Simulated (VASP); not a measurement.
Geometry relaxation of YSb (part 2 of 2)

The same run, continued: YSb (2 atoms in the cell); Kohn-Sham DFT of a periodic cell, RPBE, VASP PAW PBE potentials, recommended, no spin polarisation (VASP 6.6.1); cutoff 600 eV, 7×7×7 k-mesh, Gaussian smearing of 0.05 eV. The structure was built on a prototype by a generator; it need not be a known phase.

Geometry of the input (Å; fractional positions):
```
3.8023  0.0000  0.0000
0.0000  3.8023  0.0000
0.0000  0.0000  3.8023
Y  0.5000  0.5000  0.5000
Sb 0.0000  0.0000  0.0000
```

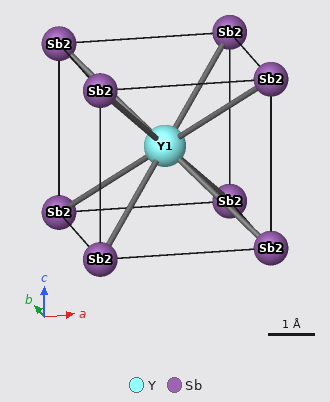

The geometry at step 1 of the log (ball-and-stick view of the cell of the calculation, seen slightly off an axis; atoms are numbered from 1 in the order of the input).

**Parts of OUTCAR, continued**
```
--------------------------------------- Ionic step        1  -------------------------------------------

 number of electron      16.0000001 magnetization

 Free energy of the ion-electron system (eV)
  ---------------------------------------------------
  ext. energy  EPLUGINS =         0.00000000
  ---------------------------------------------------
  free energy    TOTEN  =       -11.46212239 eV

  energy without entropy =      -11.45981610  energy(sigma->0) =      -11.46096925

 E-fermi :   6.3721     XC(G=0): -10.0180     alpha+bet :-12.0655

 val. band max:        6.3394342586   @ k =   0.1429   0.1429   0.0000
 cond. band min:       6.3773175363   @ k =   0.4286   0.0000   0.0000
 fundamental gap:      0.0378832777
 Fermi energy:         6.3720975427

 k-point     1 :       0.0000    0.0000    0.0000
  band No.  band energies     occupation
      1     -36.9226      2.00000
      2     -16.8298      2.00000
      3     -16.8298      2.00000
      4     -16.8298      2.00000
      5      -4.2053      2.00000
      6       5.6961      2.00000
      7       5.6961      2.00000
      8       6.6939      0.00000
      9       6.6939      0.00000
     10       6.6939      0.00000
     11       9.3893      0.00000
     12       9.6154      0.00000

 k-point     2 :       0.1429    0.0000    0.0000
  band No.  band energies     occupation
      1     -36.9206      2.00000
      2     -16.8666      2.00000
      3     -16.8261      2.00000
      4     -16.8261      2.00000
      5      -4.0062      2.00000
      6       4.5183      2.00000
      7       5.8083      2.00000
      8       6.4363      0.06947
      9       6.4363      0.06944
     10       7.0981      0.00000
     11       9.4362      0.00000
     12       9.7786      0.00000

 k-point     3 :       0.2857    0.0000    0.0000
  band No.  band energies     occupation
      1     -36.9162      2.00000
      2     -16.9478      2.00000
      3     -16.8178      2.00000
      4     -16.8178      2.00000
      5      -3.4747      2.00000
      6       2.6913      2.00000
      7       5.9790      2.00000
      8       5.9790      2.00000
      9       6.0957      2.00000
     10       8.2417      0.00000
     11       9.5025      0.00000
     12      10.6911      0.00000

 k-point     4 :       0.4286    0.0000    0.0000
  band No.  band energies     occupation
      1     -36.9126      2.00000
      2     -17.0118      2.00000
      3     -16.8111      2.00000
      4     -16.8111      2.00000
      5      -2.8922      2.00000
      6       1.3907      2.00000
      7       5.6797      2.00000
      8       5.6797      2.00000
      9       6.3773      0.88262
     10       9.5686      0.00000
     11       9.8804      0.00000
     12      11.4413      0.00000

 k-point     5 :       0.1429    0.1429    0.0000
  band No.  band energies     occupation
      1     -36.9186      2.00000
      2     -16.8651      2.00000
      3     -16.8596      2.00000
      4     -16.8226      2.00000
      5      -3.8206      2.00000
      6       4.5311      2.00000
      7       4.7041      2.00000
      8       6.3394      1.64444
      9       6.4239      0.14257
     10       7.9066      0.00000
     11       9.0552      0.00000
     12       9.2834      0.00000

 [... the levels of 14 k-points are left out ...]

 k-point    20 :       0.4286    0.4286    0.4286
  band No.  band energies     occupation
      1     -36.8934      2.00000
      2     -16.9543      2.00000
      3     -16.9521      2.00000
      4     -16.9521      2.00000
      5      -1.3324      2.00000
      6       2.6840      2.00000
      7       2.6840      2.00000
      8       3.0501      2.00000
      9       8.3667      0.00000
     10       8.6982      0.00000
     11       8.6982      0.00000
     12      11.2069      0.00000

------------------------ aborting loop because EDIFF is reached ----------------------------------------

  FORCE on cell =-STRESS in cart. coord.  units (eV):
  Direction    XX          YY          ZZ          XY          YZ          ZX
  --------------------------------------------------------------------------------------
  -------------------------------------------------------------------------------------
  Total        0.6631292      0.6631292      0.6631292     -0.0000000     -0.0000000      0.0000000
  in kB       19.3270753     19.3270753     19.3270753     -0.0000000     -0.0000000      0.0000000
  external PRESSURE =      19.3270753 kB  Pullay stress =       0.0000000 kB

 VOLUME and BASIS-vectors are now :
 -----------------------------------------------------------------------------
  energy-cutoff  :      600.00
  volume of cell :       54.97
      direct lattice vectors                 reciprocal lattice vectors
     3.802310000  0.000000000  0.000000000     0.262998020  0.000000000  0.000000000
     0.000000000  3.802310000  0.000000000     0.000000000  0.262998020  0.000000000
     0.000000000  0.000000000  3.802310000     0.000000000  0.000000000  0.262998020

 POSITION                                       TOTAL-FORCE (eV/Angst)
 -----------------------------------------------------------------------------------
      1.90115      1.90115      1.90115         0.000000      0.000000      0.000000
      0.00000      0.00000      0.00000         0.000000      0.000000      0.000000
 -----------------------------------------------------------------------------------
    total drift:                                0.000000      0.000000      0.000000

  FREE ENERGIE OF THE ION-ELECTRON SYSTEM (eV)
  ---------------------------------------------------
  free  energy   TOTEN  =       -11.4621223938 eV

  energy  without entropy=      -11.4598161022  energy(sigma->0) =      -11.46096925

--------------------------------------- Ionic step        2  -------------------------------------------

 number of electron      15.9999999 magnetization

------------------------ aborting loop because EDIFF is reached ----------------------------------------

  FORCE on cell =-STRESS in cart. coord.  units (eV):
  Direction    XX          YY          ZZ          XY          YZ          ZX
  --------------------------------------------------------------------------------------
  -------------------------------------------------------------------------------------
  Total       -0.3294389     -0.3294389     -0.3294389     -0.0000000     -0.0000000     -0.0000000
  in kB       -9.1551927     -9.1551927     -9.1551927     -0.0000000     -0.0000000     -0.0000000
  external PRESSURE =      -9.1551927 kB  Pullay stress =       0.0000000 kB

 VOLUME and BASIS-vectors are now :
 -----------------------------------------------------------------------------
  energy-cutoff  :      600.00
  volume of cell :       57.65
      direct lattice vectors                 reciprocal lattice vectors
     3.863130059 -0.000000000  0.000000000     0.258857451  0.000000000 -0.000000000
    -0.000000000  3.863130059 -0.000000000     0.000000000  0.258857451  0.000000000
     0.000000000 -0.000000000  3.863130059    -0.000000000  0.000000000  0.258857451

 POSITION                                       TOTAL-FORCE (eV/Angst)
 -----------------------------------------------------------------------------------
      1.93157      1.93157      1.93157        -0.000000     -0.000000      0.000000
      0.00000      0.00000      0.00000         0.000000      0.000000      0.000000
 -----------------------------------------------------------------------------------
    total drift:                                0.000000      0.000000      0.000000

  FREE ENERGIE OF THE ION-ELECTRON SYSTEM (eV)
  ---------------------------------------------------
  free  energy   TOTEN  =       -11.4693985592 eV

  energy  without entropy=      -11.4676420604  energy(sigma->0) =      -11.46852031

--------------------------------------- Ionic step        3  -------------------------------------------

 number of electron      16.0000000 magnetization

 Free energy of the ion-electron system (eV)
  ---------------------------------------------------
  ext. energy  EPLUGINS =         0.00000000
  ---------------------------------------------------
  free energy    TOTEN  =       -11.47225696 eV

  energy without entropy =      -11.47032933  energy(sigma->0) =      -11.47129315

 E-fermi :   6.1043     XC(G=0):  -9.8843     alpha+bet :-11.6985

 val. band max:        6.0574343590   @ k =   0.1429   0.1429   0.0000
 cond. band min:       6.1416754307   @ k =   0.4286   0.0000   0.0000
 fundamental gap:      0.0842410718
 Fermi energy:         6.1042743064

 k-point     1 :       0.0000    0.0000    0.0000
  band No.  band energies     occupation
      1     -37.3021      2.00000
      2     -17.2034      2.00000
      3     -17.2034      2.00000
      4     -17.2034      2.00000
      5      -4.3250      2.00000
      6       5.4852      2.00000
      7       5.4852      2.00000
      8       6.3900      0.00000
      9       6.3900      0.00000
     10       6.3900      0.00000
     11       9.0214      0.00000
     12       9.0608      0.00000

 k-point     2 :       0.1429    0.0000    0.0000
  band No.  band energies     occupation
      1     -37.3004      2.00000
      2     -17.2356      2.00000
      3     -17.2002      2.00000
      4     -17.2002      2.00000
      5      -4.1356      2.00000
      6       4.2888      2.00000
      7       5.5938      2.00000
      8       6.1479      0.21706
      9       6.1479      0.21706
     10       6.7945      0.00000
     11       9.0613      0.00000
     12       9.3926      0.00000

 k-point     3 :       0.2857    0.0000    0.0000
  band No.  band energies     occupation
      1     -37.2966      2.00000
      2     -17.3070      2.00000
      3     -17.1930      2.00000
      4     -17.1930      2.00000
      5      -3.6316      2.00000
      6       2.4942      2.00000
      7       5.7160      2.00000
      8       5.7160      2.00000
      9       5.8712      2.00000
     10       7.9011      0.00000
     11       9.1314      0.00000
     12      10.2748      0.00000

 k-point     4 :       0.4286    0.0000    0.0000
  band No.  band energies     occupation
      1     -37.2936      2.00000
      2     -17.3634      2.00000
      3     -17.1872      2.00000
      4     -17.1872      2.00000
      5      -3.0848      2.00000
      6       1.2373      2.00000
      7       5.4325      2.00000
      8       5.4325      2.00000
      9       6.1417      0.29012
     10       9.1957      0.00000
     11       9.4783      0.00000
     12      11.1690      0.00000

 k-point     5 :       0.1429    0.1429    0.0000
  band No.  band energies     occupation
      1     -37.2987      2.00000
      2     -17.2342      2.00000
      3     -17.2297      2.00000
      4     -17.1971      2.00000
      5      -3.9589      2.00000
      6       4.2872      2.00000
      7       4.4849      2.00000
      8       6.0574      1.81477
      9       6.1683      0.06996
     10       7.5949      0.00000
     11       8.7059      0.00000
     12       8.8671      0.00000

 [... the levels of 14 k-points are left out ...]

 k-point    20 :       0.4286    0.4286    0.4286
  band No.  band energies     occupation
      1     -37.2771      2.00000
      2     -17.3143      2.00000
      3     -17.3125      2.00000
      4     -17.3125      2.00000
      5      -1.5885      2.00000
      6       2.5360      2.00000
      7       2.5360      2.00000
      8       2.8689      2.00000
      9       8.0212      0.00000
     10       8.3567      0.00000
     11       8.3567      0.00000
     12      10.7603      0.00000

------------------------ aborting loop because EDIFF is reached ----------------------------------------

  FORCE on cell =-STRESS in cart. coord.  units (eV):
  Direction    XX          YY          ZZ          XY          YZ          ZX
  --------------------------------------------------------------------------------------
  -------------------------------------------------------------------------------------
  Total        0.0181892      0.0181892      0.0181892      0.0000000      0.0000000     -0.0000000
  in kB        0.5140038      0.5140038      0.5140038      0.0000000      0.0000000     -0.0000000
  external PRESSURE =       0.5140038 kB  Pullay stress =       0.0000000 kB

 VOLUME and BASIS-vectors are now :
 -----------------------------------------------------------------------------
  energy-cutoff  :      600.00
  volume of cell :       56.70
      direct lattice vectors                 reciprocal lattice vectors
     3.841666003 -0.000000000  0.000000000     0.260303733  0.000000000 -0.000000000
    -0.000000000  3.841666003 -0.000000000     0.000000000  0.260303733  0.000000000
     0.000000000 -0.000000000  3.841666003    -0.000000000  0.000000000  0.260303733

 POSITION                                       TOTAL-FORCE (eV/Angst)
 -----------------------------------------------------------------------------------
      1.92083      1.92083      1.92083        -0.000000     -0.000000      0.000000
      0.00000      0.00000      0.00000         0.000000      0.000000      0.000000
 -----------------------------------------------------------------------------------
    total drift:                                0.000000      0.000000      0.000000

  FREE ENERGIE OF THE ION-ELECTRON SYSTEM (eV)
  ---------------------------------------------------
  free  energy   TOTEN  =       -11.4722569628 eV

  energy  without entropy=      -11.4703293303  energy(sigma->0) =      -11.47129315

 reached required accuracy - stopping structural energy minimisation
```

**CONTCAR**
```
YSb
   1.00000000000000
     3.8416660027829614   -0.0000000000000000    0.0000000000000000
    -0.0000000000000000    3.8416660027829614   -0.0000000000000000
     0.0000000000000000   -0.0000000000000000    3.8416660027829614
  Y               Sb
     1     1
Direct
     0.5000000000000000    0.5000000000000000    0.5000000000000000
     0.0000000000000000    0.0000000000000000    0.0000000000000000

  0.00000000E+00  0.00000000E+00  0.00000000E+00
  0.00000000E+00  0.00000000E+00  0.00000000E+00
```

**Trajectory as extended XYZ (Å, eV, eV/Å), 3 frames, from step=0 to step=2**
```
2
Lattice="3.8023 0.0000 0.0000 0.0000 3.8023 0.0000 0.0000 0.0000 3.8023" Properties=species:S:1:pos:R:3:forces:R:3 step=0 energy=-11.46212
Y     1.9012    1.9012    1.9012    0.0000   0.0000   0.0000
Sb    0.0000    0.0000    0.0000    0.0000   0.0000   0.0000
2
Lattice="3.8631 -0.0000 0.0000 -0.0000 3.8631 -0.0000 0.0000 -0.0000 3.8631" Properties=species:S:1:pos:R:3:forces:R:3 step=1 energy=-11.46940
Y     1.9316    1.9316    1.9316    0.0000   0.0000   0.0000
Sb    0.0000    0.0000    0.0000    0.0000   0.0000   0.0000
2
Lattice="3.8417 -0.0000 0.0000 -0.0000 3.8417 -0.0000 0.0000 -0.0000 3.8417" Properties=species:S:1:pos:R:3:forces:R:3 step=2 energy=-11.47226
Y     1.9208    1.9208    1.9208    0.0000   0.0000   0.0000
Sb    0.0000    0.0000    0.0000    0.0000   0.0000   0.0000
```

**Results in brief**

| quantity | value |
| --- | --- |
| outcome | converged |
| space group (tolerance 0.01 Å) | Pm-3m (221) |
| electrons treated | 16 |
| free energy | −11.4723 eV |
| Fermi energy | 6.104 eV |
| gap on the k-point mesh | none (metallic) |
| pressure | 0.05 GPa |
| final volume | 56.70 Å³ |
| largest force (length of the vector) at the end | under 0.001 eV/Å |
| final cell | a = 3.842 Å, b = 3.842 Å, c = 3.842 Å, α = 90.00°, β = 90.00°, γ = 90.00° |
| hardware | 1 thread of AMD EPYC (Zen 3), 192 GiB of memory available, shared host |
| wall time | 2.1 min |
| peak memory | 0.17 GiB |
